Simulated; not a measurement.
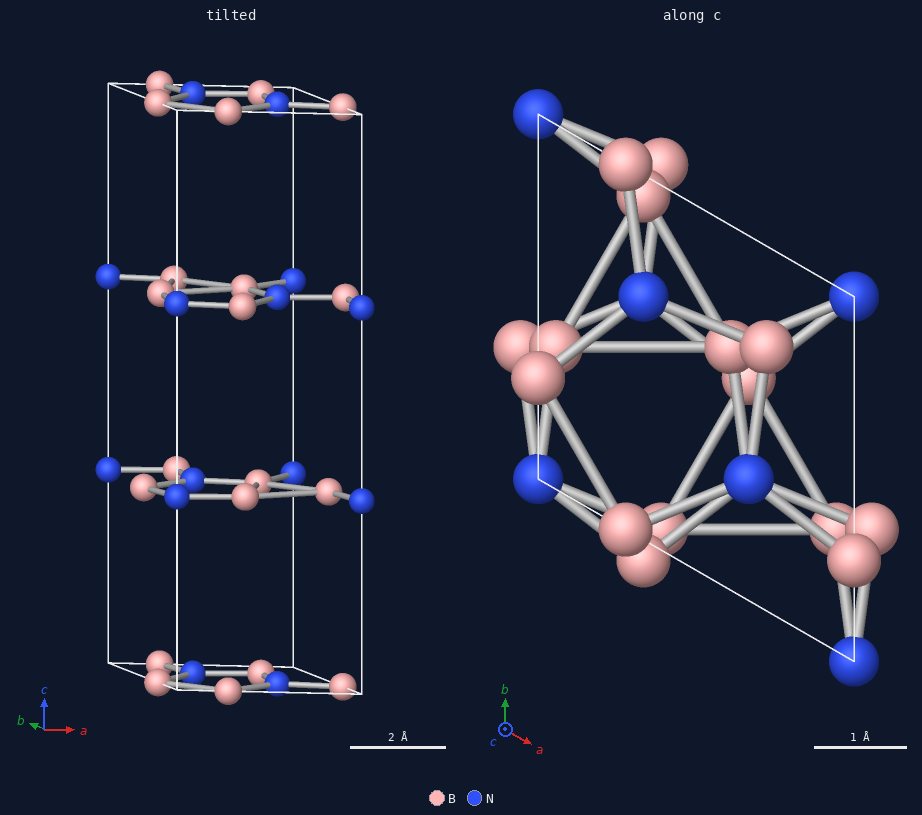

Ball-and-stick drawing of the structure, looking slightly off an axis and along the c axis. Thin lines show the conventional unit cell, with boundary atoms drawn in all their periodic places. Cell: a = 3.97 Å, b = 3.97 Å, c = 12.46 Å, α = 90.00°, β = 90.00°, γ = 120.00°.

Source of the structure: a structure type filled with these elements by a generator (whether the compound takes this form wasn't checked). Earlier steps of the study, as a rule a relaxation of our own, may have changed the cell and positions, so they can lie some per cent off the listed ones. It went into a calculation with the program.

Notes on the structure:

Answer. The stoichiometry is B3N2. It takes space group R32 (No. 155) on a rhombohedral (trigonal R) lattice. The cell has 15 atoms, namely 9 B, 6 N. Counting contacts within bonding distance, the coordination numbers are B 4 and N 3.

Electronic-structure method: DFT PBE, scalar-relativistic, plane waves, PAW. Parameters: a kinetic-energy cutoff of 420 eV, k-points about 0.16 Å⁻¹ apart, Gaussian smearing of 0.1 eV, no spin polarisation.

Is it conducting or gapped at this level?

Answer. No gap: in this calculation bands cross the Fermi level.

What does a Bader analysis give?

Answer. B +1.43 e; N -2.14 e.

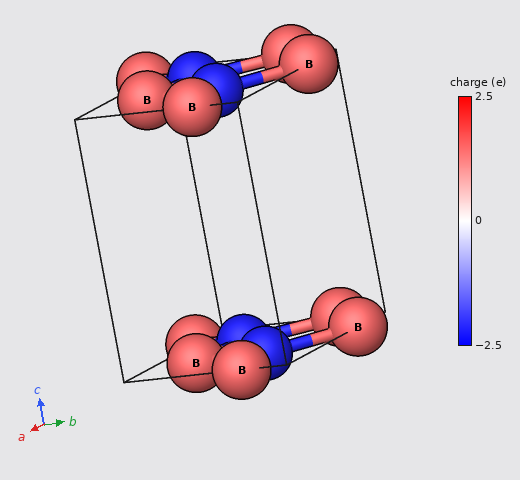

The atoms coloured by those charges. The run's cell of 5 atoms is drawn in a reduced setting, so axes and origin can differ from the first picture.

Has the structure come to rest?

Answer. Yes. All forces vanish to within 0.01 eV/Å. The pressure is 0.0 GPa, close to zero.

Timing: the PBE single point behind this (5 atoms in its input) took 5.1 min (wall time) on one thread of Intel Xeon at 2.5 GHz (Skylake/Cascade Lake), with a peak memory of 0.55 GiB. The command was `dft run input.yaml --threads 1 --pin off --max-ram 2560MiB --backend cpu --events-out ev --progress --plain --runs-dir out`. The host was shared, so the time is rough. The program was a development build.
